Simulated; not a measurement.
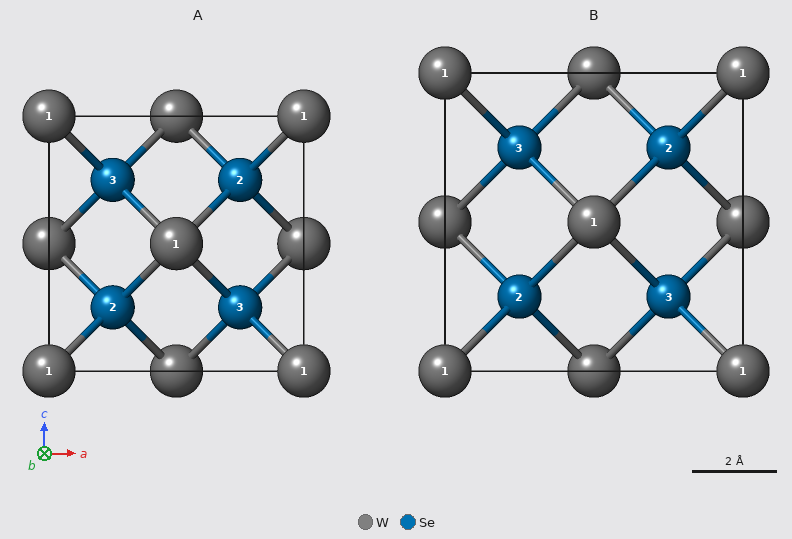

Two geometries of a crystal of WSe2 (built on the fluorite type), drawn at one scale. One is the start of a relaxation, the other its converged end. A ball-and-stick model of the conventional cell (4 times the calculation's cell), seen along the b axis. Lengths and directions refer to the drawn axes.

Theory: DFT, PBEsol, plane waves, PAW. (plane-wave cutoff 420 eV; k-point mesh 6 × 6 × 6; occupations fermi dirac; smearing width 0.03 eV; no spin polarisation; cell and atoms relaxed; force threshold 0.01 eV/Å; at most 120 steps)

Question: Which geometry has the lower energy?

Answer: Structure A is the relaxed one. The atoms keep their places relative to the cell (all moves are under 0.005 Å). The drawn cell changes as follows: a = b = c 7.168 → 6.131 Å (−14.5 %); the volume changes by −37.4 %. Among the contacts that change: Se2–Se3 3.584 → 3.065 Å, W1–Se2 3.104 → 2.655 Å. The space group stays Fm-3m (No. 225). The energy falls by 1240 meV per atom in 5 accepted moves (6 points after the start). All forces vanish by symmetry, so only the cell relaxes. Pressure: −22.04 GPa at the start and −0.01 GPa at the end. The SCF was repeated once at an unchanged geometry on a basis and grid sized afresh for the cell, which shifted the energy by 0.8 meV per atom at most. The run took 5.7 s on 2 threads of AMD EPYC 7R13 Processor (Zen 3) (shared host), peak memory 0.61 GiB.
